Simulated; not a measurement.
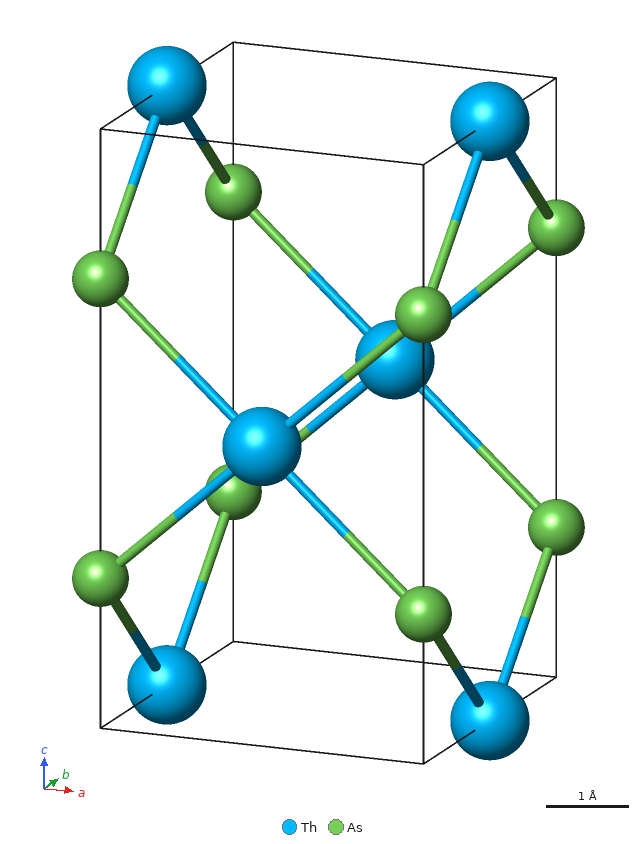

Ball-and-stick model, viewed slightly off an axis. The edges of the simulation cell are marked.

Input used:
```yaml
crystal:
  lattice:
    - [4.3095718288, 0.0, 0.0]
    - [0.0, 4.3095718288, 0.0]
    - [0.0, 0.0, 7.6768169667]
  atoms:
    - { symbol: Th, position: [0.0, 0.5, 0.0] }
    - { symbol: Th, position: [0.5, 0.0, 0.5] }
    - { symbol: As, position: [0.0, 0.0, 0.25] }
    - { symbol: As, position: [0.0, 0.0, 0.75] }
basis:
  ecutwfc: 420
  ecutrho_ratio: 4
kpoints:
  mp_grid: { grid: [8, 8, 6] }
  band_path:
    path:
      - [[0.0, 0.0, 0.0], [0.0, 0.5, 0.0], [0.5, 0.5, 0.0], [0.0, 0.0, 0.0], [0.0, 0.0, 0.5], [0.0, 0.5, 0.5], [0.5, 0.5, 0.5], [0.0, 0.0, 0.5]]
      - [[0.0, 0.5, 0.0], [0.0, 0.5, 0.5]]
      - [[0.5, 0.5, 0.0], [0.5, 0.5, 0.5]]
    npoints: 14
hamiltonian:
  xc: pbe
scf:
  occupations: { method: gaussian, width: 0.05 }
  n_extra_bands: 19
output:
  forces: true
  stress: true
  eigenvalues: true
  populations: true
  hubbard: { sites: [{ species: Th, l: f }] }
  dos: { projected: true, de: 0.02, nscf_kmesh: { grid: [12, 12, 9] } }
  bader: true
  write_density: true
  write_potential: true
  elf: true
  volumetric_format: npy
```
Run as:
```sh
dft run input.yaml --threads 2 --pin off --max-ram 3072MiB --backend cpu --events-out ev --progress --plain --runs-dir out
```

Computational set-up: DFT PBE, scalar-relativistic, plane waves, PAW, wavefunction cutoff 420 eV, 8×8×6 k-points, Gaussian smearing of 0.05 eV, no spin polarisation.

**Predict the Bader charges.**

Th +1.49 e; As -1.49 e.

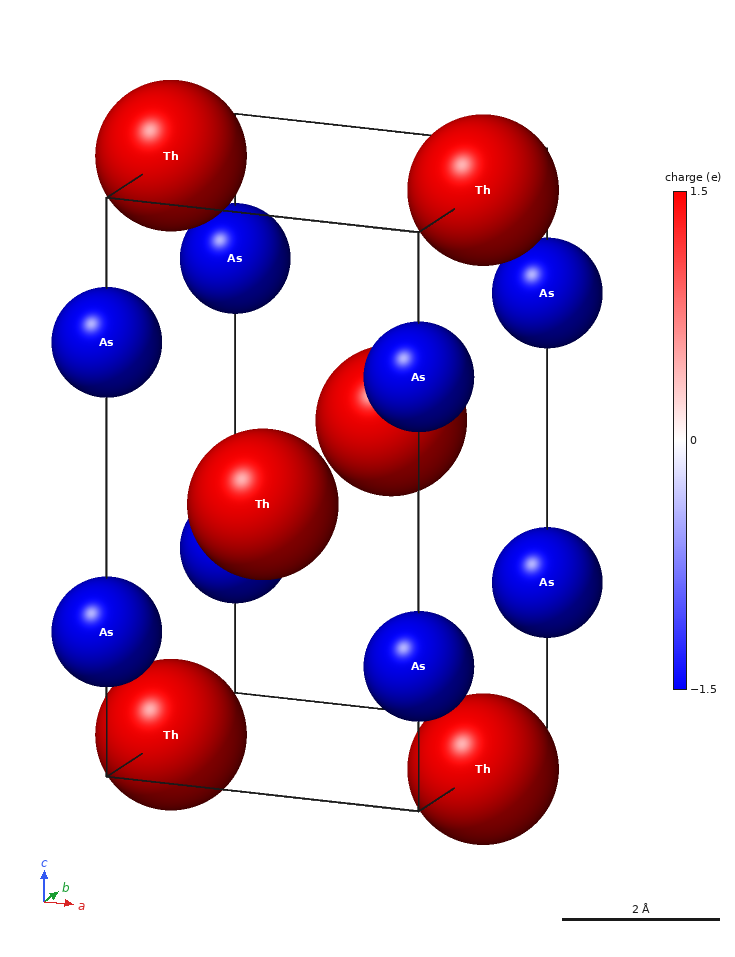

The atoms coloured by those charges.

Provenance: a structure type filled with these elements by a generator (whether the compound takes this form wasn't checked). Earlier steps of the study may have refined or changed the cell and positions. The program was used for an electronic-structure calculation on it.

Time and hardware: a run of the PBE single point behind this (4 atoms in its input) took 27 s on 2 threads of AMD EPYC 9R45 (Zen 5). The host was shared, and the program was a development build.
